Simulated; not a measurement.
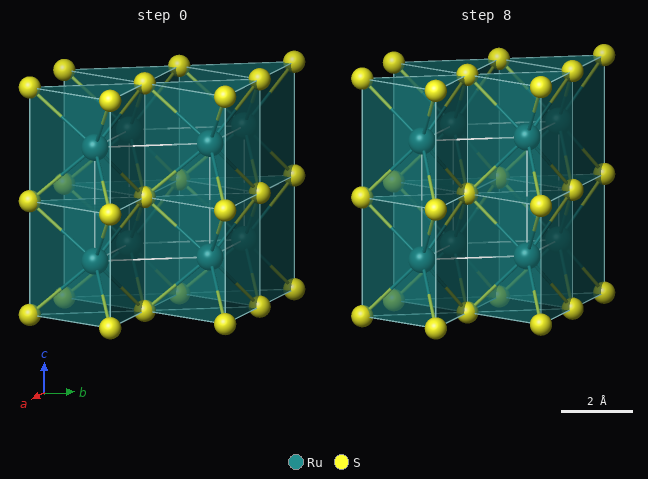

The structure of a crystal of RuS (a generated structure, set up in P-6m2) before (left) and after (right) a relaxation, at one scale.

A polyhedral model of the cell of the calculation, seen slightly off an axis.

The run lets cell and atoms move.

These are results of Kohn-Sham DFT of a periodic cell, PBE, built-in PAW, not measurements.

Input file:
```yaml
crystal:
  lattice:
    - [3.36896832, 0.0, 0.0]
    - [-1.68448416, 2.91761215, 0.0]
    - [0.0, 0.0, 3.28794617]
  atoms:
    - { symbol: Ru, position: [0.0, 0.0, 0.0] }
    - { symbol: S, position: [0.6666666667, 0.3333333333, 0.5] }
hamiltonian:
  xc: pbe
  pseudopotentials: { kind: paw }
kpoints:
  mp_grid: { grid: [9, 9, 8] }
scf:
  occupations: { method: fermi_dirac, width: 0.05 }
output:
  forces: true
  stress: true
  eigenvalues: true
  write_density: true
  write_potential: true
  elf: true
  volumetric_format: npy
relax:
  f_tol: 0.01
  max_steps: 40
  cell: { stress_tol: 0.05 }
```

Launched with:
```bash
dft run input.yaml --threads 2 --pin off --max-ram 5632MiB --backend cpu --events-out ev --progress --plain --runs-dir out
```

Q: Summarise the run.

A: No atom moves by more than 0.005 Å relative to the cell. Cell: a = b 3.369 → 3.082 Å (−8.5 %), c 3.288 → 3.435 Å (+4.5 %). Volume −12.6 %. Some distances before and after: Ru–S 2.547 → 2.473 Å. Bond angles that change, for instance: S–Ru–S 80.4° → 88.0°, Ru–S–Ru 80.4° → 88.0°, Ru–S–Ru 82.8° → 77.1°. The space group stays P-6m2 (No. 187). After 6 accepted moves (8 points after the start) the energy has fallen by 104 meV per atom. All forces vanish by symmetry, so only the cell relaxes. Pressure: −14.49 GPa at the start and 0.01 GPa at the end. The line search rejected the trial step at point 4 of the run, counted from 0. At 1 point the geometry stayed and the basis and grid were re-selected for the new cell (energy shift of 0.5 meV per atom at most each time).

The PBE cell relaxation behind this (2 atoms in its input) took 15 s on 2 threads of Arm Neoverse V1, with a peak memory of 0.33 GiB. The host was shared with other jobs. The program was a development build.
